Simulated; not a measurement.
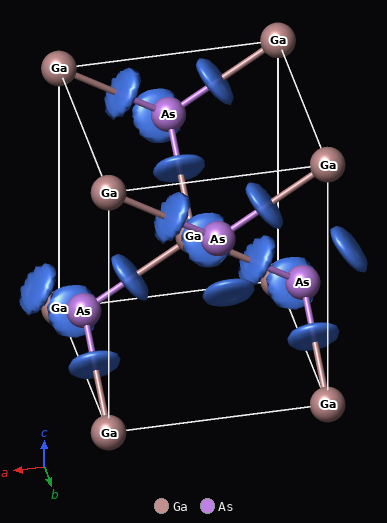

GaAs. Isosurface of the electron localisation function at 0.75 (blue), seen at an oblique angle. Core shells and regions of very low density are left out. Sticks mark near contacts.

Space group I-4m2; started from the zincblende prototype, which need not be the ambient phase; changed on purpose from its base cell (epitaxial xy strain +4.6%); computed pressure about −3 GPa in this cell.

These are results of DFT, r2SCAN, plane waves, PAW, not measurements.

In a PAW calculation such maps are meaningful between the atoms, not at the nuclei.

Question: What do the ELF domains correspond to?

Answer: The ELF exceeds this value in eight regions between bonded As–Ga atoms (shared pairs), counted in one cell of 4 atoms. Any copies at cell faces, edges or corners count once. Along the contacts the grid gives the following. Ga–As (2.50 Å): the ELF peaks at about 0.80 between the atoms, as expected for localised, covalent bonding.

Time and hardware: the r2SCAN single point behind this (2 atoms in its input) needed 8.2 s of wall time on 4 threads of Arm Neoverse N1, with a peak memory of 0.58 GiB. The host was shared, and the program was a development build.
